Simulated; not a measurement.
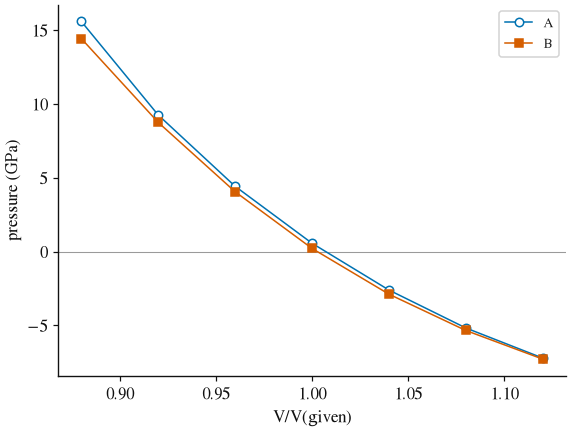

The picture above shows the pressure against V/V(given), with one curve for each functional, for Si (space group Fm-3m). The labels are replaced by letters. In alphabetical order the cases are: PBE; r2SCAN.

How it was computed, with an electronic-structure code: plane-wave DFT, scalar-relativistic PAW made under PBE with cores redone for the functional, no dispersion; the given relaxed cell is scaled uniformly, energy at zero smearing counts from the unscaled cell, pressure at the given Fermi-Dirac smearing is positive in compression. All runs: no spin polarisation.

- smearing width: 0.1 eV
- k mesh: 16×16×16

Which letter stands for which functional?

Answer. A: r2SCAN; B: PBE.

Timing: 14 timed runs behind this took 1.1 to 3.9 s of wall time each (median 2.3 s), on one thread of Intel Xeon Platinum 8259CL (Skylake/Cascade Lake). The hosts were shared with other jobs. The program was a development build.
